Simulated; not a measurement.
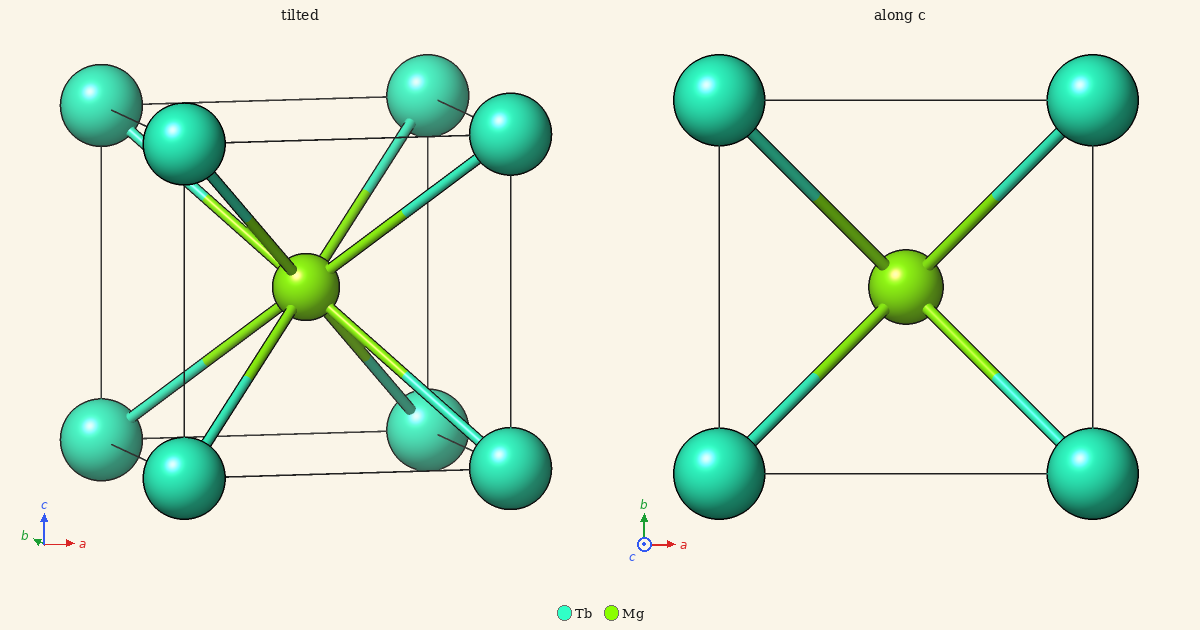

We look at a ball-and-stick model of the crystal slightly off an axis and along the c axis. The outline marks the conventional unit cell.

Connected in the drawing: Mg–Tb up to 3.68 Å (cut-off distances).

**What is the chemical formula?**

TbMg. The cell holds 1 Tb, 1 Mg, counting shared atoms by their share.

**What kind of lattice is this?**

Primitive cubic.

**Determine the space group.**

Pm-3m (No. 221), with Tb on 1a and Mg on 1b.

**Which prototype does it follow?**

Caesium chloride (CsCl, B2) type.

**Which atoms are bonded to Mg?**

Eight Tb in a cubic arrangement.

**How far does the bonding extend?**

The bonds build a three-dimensional framework.

Its origin is a structure type known for this compound. The cell was then set to another volume. It was run through an electronic-structure code as a DFT input.

The PBE+U single point behind this (2 atoms in its input) needed 6 s (wall time) on 2 threads of Arm Neoverse V1, with a peak memory of 0.4 GiB. The host was shared, and the program was a development build.
